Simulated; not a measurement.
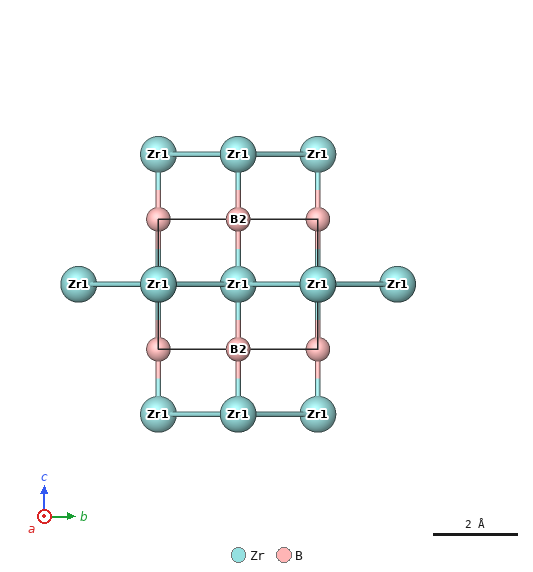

This is the input geometry for a relaxation of a crystal of ZrB (a generated structure, set up in Cmmm) (coarse preliminary run). The picture is a ball-and-stick view of the conventional cell (2 times the calculation's cell), seen along the a axis. Lengths and directions refer to the drawn axes.

These are results of DFT PBE, scalar-relativistic, plane waves, PAW, not measurements.

Input
```yaml
crystal:
  lattice:
    - [1.83551253, -1.90766123, 0.0]
    - [1.83551253, 1.90766123, 0.0]
    - [0.0, 0.0, 3.10983737]
  atoms:
    - { symbol: Zr, position: [0.5, 0.5, 0.5] }
    - { symbol: B, position: [0.5, 0.5, 0.0] }
basis:
  ecutwfc: 420
kpoints:
  mp_grid: { grid: [6, 6, 6] }
hamiltonian:
  xc: pbe
scf:
  occupations: { method: gaussian, width: 0.1 }
  lower_state_search: "off"
output:
  forces: true
  stress: true
  eigenvalues: true
relax:
  adjacent_minimum: "off"
  f_tol: 0.04
  max_steps: 70
  cell: { stress_tol: 0.4 }
```

Run as
```bash
dft run input.yaml --threads 1 --pin off --max-ram 2560MiB --backend cpu --events-out ev --progress --plain --runs-dir out
```

**Where does the relaxation end?**

The energy falls by 4927 meV per atom in 22 accepted moves (26 points after the start). All forces vanish by symmetry, so only the cell relaxes. The pressure goes from 164.87 to 0.01 GPa. The line search rejected the trial step at point 13 of the run, counted from 0. The SCF was repeated 3 times at an unchanged geometry on a basis and grid sized afresh for the cell, which shifted the energy by 158 meV per atom at most. The atoms keep their places relative to the cell (all moves are under 0.005 Å). The drawn cell changes as follows: a 3.671 → 2.986 Å (−18.6 %), b 3.815 → 5.171 Å (+35.5 %), c 3.110 → 4.805 Å (+54.5 %); the volume changes by +70.4 %. Some distances before and after: Zr1–Zr1 3.110 → 4.805 Å, Zr1–B2 1.555 → 2.403 Å, Zr1–Zr1 (another image) 3.671 → 2.986 Å, Zr1–Zr1 (another image) 2.647 → 2.986 Å. Among the angles between lasting bonds that change: Zr1–Zr1–Zr1 92.2° → 120.0°, Zr1–Zr1–Zr1 87.8° → 60.0°. The space group (tolerance 0.01 Å) goes from Cmmm (No. 65) to P6/mmm (No. 191). Cost: 15 s on 1 thread of AMD EPYC 9R45 96-Core Processor (Zen 5), on a shared host, peak memory 0.35 GiB.

Step by step:

```
step  E − E(0), meV/atom  pressure, GPa  volume, Å³/atom                      note
   0                0.00         164.87           10.889                          
   1            -1201.18         122.81           11.661                          
   2            -2104.58          90.64           12.369                          
   3            -2803.90          67.71           13.031                          
   4            -3335.85          51.00           13.682                          
   5            -3748.31          40.03           14.361                          
   6            -4078.22          30.54           15.148                          
   7            -4337.83          19.79           16.228                          
   8            -4489.87          10.34           16.900                          
   9            -4554.81           2.43           17.535                          
  10            -4562.29           0.56           17.626                          
  11            -4564.43          -0.58           17.535                          
  12            -4565.55          -0.17           17.599                          
  13            -4565.58           0.71           17.457                  rejected
  14            -4565.73          -0.03           17.587                          
  15            -4723.31           6.62           17.587  same geometry, new basis
  16            -4747.98           3.89           17.967                          
  17            -4764.14           0.43           18.571                          
  18            -4781.56          -0.57           18.781                          
  19            -4819.37          -0.43           18.691                          
  20            -4865.21           0.67           18.441                          
  21            -4908.85           0.36           18.291                          
  22            -4917.93           0.58           18.280                          
  23            -4918.93           0.06           18.437                          
  24            -4926.47           0.43           18.437  same geometry, new basis
  25            -4926.90           0.01           18.552                          
  26            -4926.94           0.01           18.552  same geometry, new basis
```

Final geometry:

```xyz
2
Lattice="1.4932 -2.5855 0.0000 1.4932 2.5855 0.0000 0.0000 0.0000 4.8053" Properties=species:S:1:pos:R:3 pbc="T T T"
Zr    1.4932    0.0000    2.4027
B     1.4932    0.0000    0.0000
```

The end point in the same view:

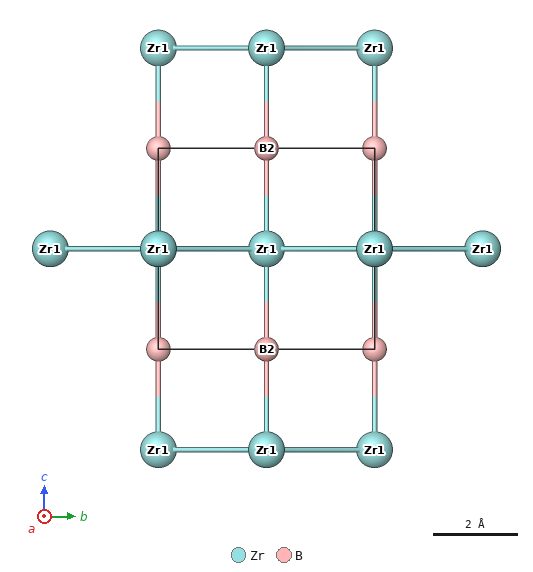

Limits of the set-up: the k-point mesh may be coarse for a cell with partly filled bands.
